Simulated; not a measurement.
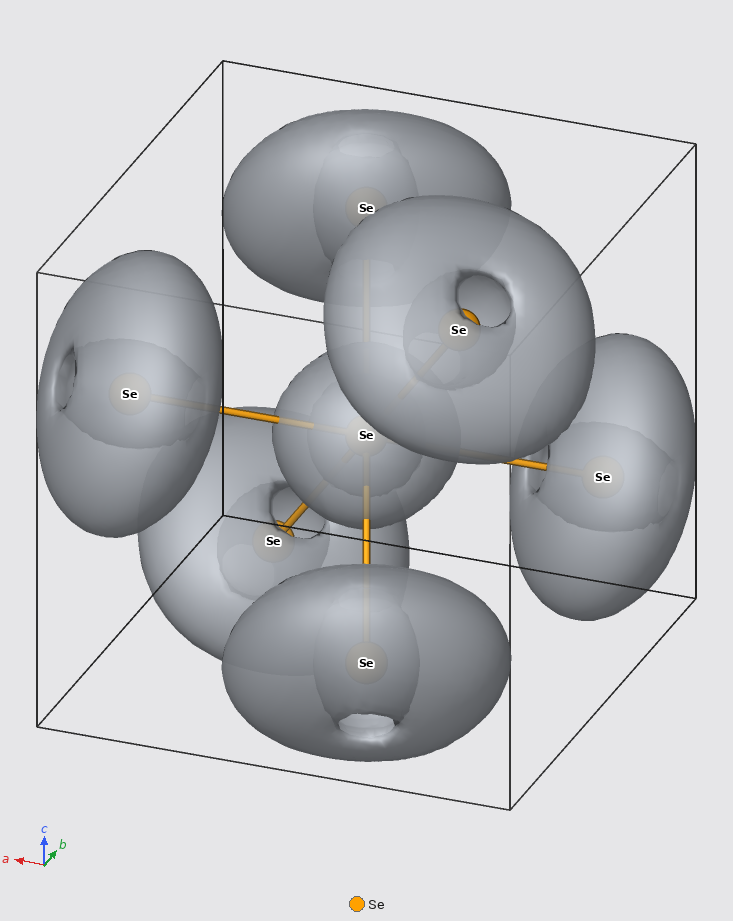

Se. Isosurface of the ELF at 0.7 (grey), seen at an oblique angle. Core shells and regions of very low density are left out. Sticks mark near contacts.

Space group Pm-3m; a structure generated by program, which may or may not match a known phase.

Level of theory: DFT PBE, scalar-relativistic, plane waves, PAW.

Core electrons are frozen (PAW), and the valence fields are smoothed inside the atomic spheres.

Where are the electrons localised?

At this value the surface marks out four regions wrapped around Se (the valence shell of each), counted in one cell of 4 atoms. Regions shared between cells count once.

Values along some short contacts:
Se–Se (2.57 Å): the ELF is about 0.55 at the midpoint.

The PBE cell relaxation behind this (4 atoms in its input) took 1.7 min on one thread of Arm Neoverse N1, with a peak memory of 0.5 GiB. The host was shared, so the time is rough. The program was a development build.
